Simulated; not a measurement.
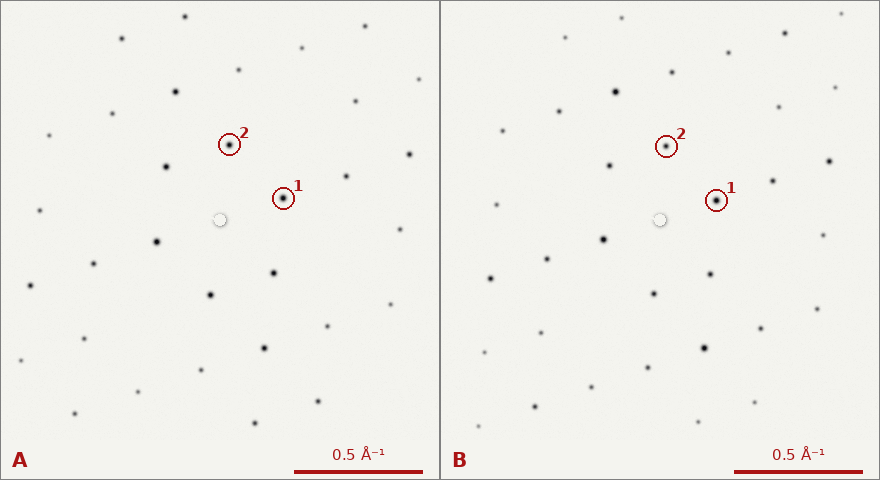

Kinematic electron diffraction patterns (300 kV, B = 0.5 Å², same scale) along [111] of the run's own cell, for the start and the end of one relaxation of LaS with DFT PBE, scalar-relativistic, plane waves, PAW. k mesh 10×10×6. The start is a generated model structure, and the relaxation ends in the nearest stationary point of its symmetry, not necessarily the ground state. Spot 1 is -1 1 0 and spot 2 is -1 0 1 in both.

Start structure:

```yaml
crystal:
  lattice:
    - [4.41960, 0.00000, 0.00000]
    - [-2.20980, 3.82748, 0.00000]
    - [0.00000, 0.00000, 7.23828]
  atoms:
    - { symbol: La, position: [0.66667, 0.33333, 0.00000] }
    - { symbol: La, position: [0.33333, 0.66667, 0.50000] }
    - { symbol: S, position: [0.66667, 0.33333, 0.62520] }
    - { symbol: S, position: [0.33333, 0.66667, 0.12520] }
```

> Which pattern belongs to the start structure, and which to the relaxed one?

A is the start: its cell gives d(1) = 3.827 Å, d(2) = 3.384 Å and an angle of 63.8°. B is the relaxed structure, with d(1) = 4.284 Å (+11.9 %), d(2) = 3.454 Å (+2.1 %) and 66.2°.

> Name reflections whose intensity changes strongly on relaxation.

1 0 -1 goes from 76 to 41 % of the strongest spot.

> What did the relaxation do to the structure and the energy?

The volume changed by +1.0 % to 30.93 Å³ an atom; with the mean shift removed, the atoms moved by up to 0.37 Å relative to the cell; the space group went from P6_3mc (No. 186) to P6_3/mmc (No. 194); the free energy fell by 390 meV an atom. Relaxed cell: a = 4.946 Å, b = 4.946 Å, c = 5.839 Å, α = 90.00°, β = 90.00°, γ = 120.00°.

The PBE cell relaxation behind this (4 atoms in its input) took 2.8 min on 2 threads of Arm Neoverse V1, with a peak memory of 0.45 GiB. Launch command: `dft run input.yaml --threads 2 --pin off --max-ram 2662MiB --backend cpu --events-out ev --progress --plain --runs-dir out`. The host was shared, and the program was a development build.
